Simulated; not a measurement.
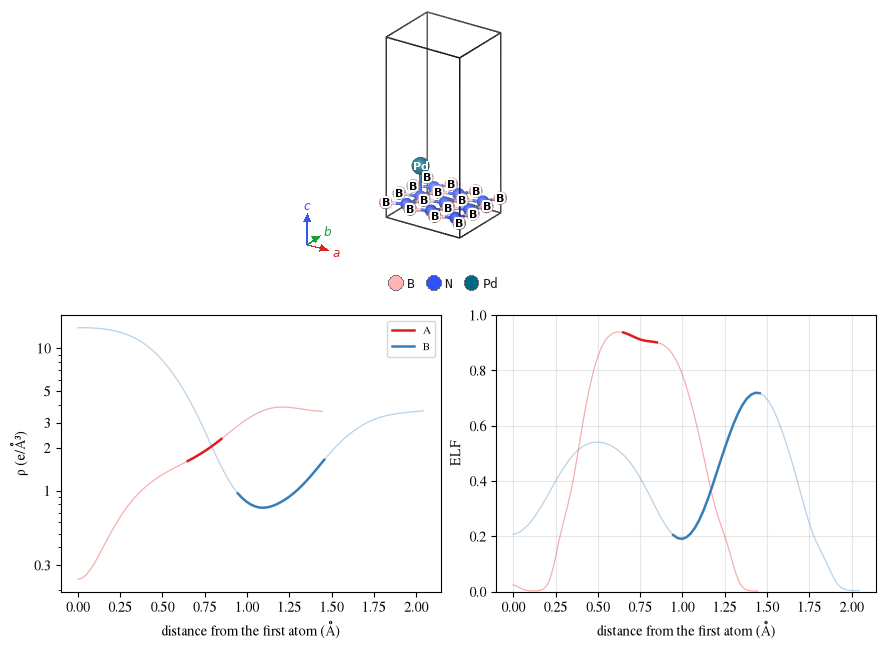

Figure 1: B₉PdN₉ (slab). Valence pseudo-density and electron localisation function along straight lines between neighbouring atoms. Thin, pale parts lie inside the atomic spheres. The structure is drawn too.

These are results of an electronic-structure code, DFT LDA, scalar-relativistic, plane waves, PAW, not measurements.

Core electrons are frozen (PAW), and the valence fields are smoothed inside the atomic spheres.

```cif
data_structure
_symmetry_space_group_name_H-M 'P 1'
_symmetry_Int_Tables_number 1
_cell_length_a 7.5300
_cell_length_b 7.5300
_cell_length_c 12.0000
_cell_angle_alpha 90.000
_cell_angle_beta 90.000
_cell_angle_gamma 120.000
_cell_volume 589.25
loop_
_atom_site_label
_atom_site_type_symbol
_atom_site_fract_x
_atom_site_fract_y
_atom_site_fract_z
_atom_site_occupancy
B1 B 0.99764 0.99470 0.08245 1
N1 N 0.21963 0.10505 0.08366 1
B2 B 0.99532 0.32725 0.08757 1
N2 N 0.22007 0.43964 0.07866 1
B3 B 0.99763 0.66205 0.08229 1
N3 N 0.21964 0.77367 0.08347 1
B4 B 0.33112 0.99510 0.08379 1
N4 N 0.55341 0.10626 0.08444 1
B5 B 0.33247 0.32727 0.08773 1
N5 N 0.55467 0.44008 0.08346 1
B6 B 0.33245 0.66432 0.08724 1
N6 N 0.55462 0.77368 0.08340 1
B7 B 0.66456 0.99510 0.08374 1
N7 N 0.88599 0.10505 0.08358 1
B8 B 0.66457 0.32858 0.08372 1
N8 N 0.88599 0.44007 0.08344 1
B9 B 0.66501 0.66205 0.08224 1
N9 N 0.88676 0.77294 0.08116 1
Pd1 Pd 0.22197 0.44203 0.24898 1
```

Which curve belongs to which contact (B–N and Pd–N)? The first atom named is at distance zero.

Answer. Curve A: B–N (1.44 Å): the density is about 1.8 e/Å³ at the midpoint; the ELF peaks at about 0.95 between the atoms, as expected for a polar covalent bond. Curve B: Pd–N (2.04 Å): ρ at the midpoint is about 0.8 e/Å³; the ELF peaks at about 0.70 in the valence shell of N, 0.6 Å from its nucleus, and drops to about 0.20 between the two atoms.

Run time: the LDA relaxation behind this (19 atoms in its input) took 24 s (wall time) on one thread of Intel Xeon 6975P-C (Granite Rapids), with a peak memory of 0.74 GiB. Command: `dft run input.yaml --threads 1 --pin off --max-ram 3072MiB --backend cpu --events-out ev --progress --plain --runs-dir out`. The host was shared, so the time is rough. The program was a development build.
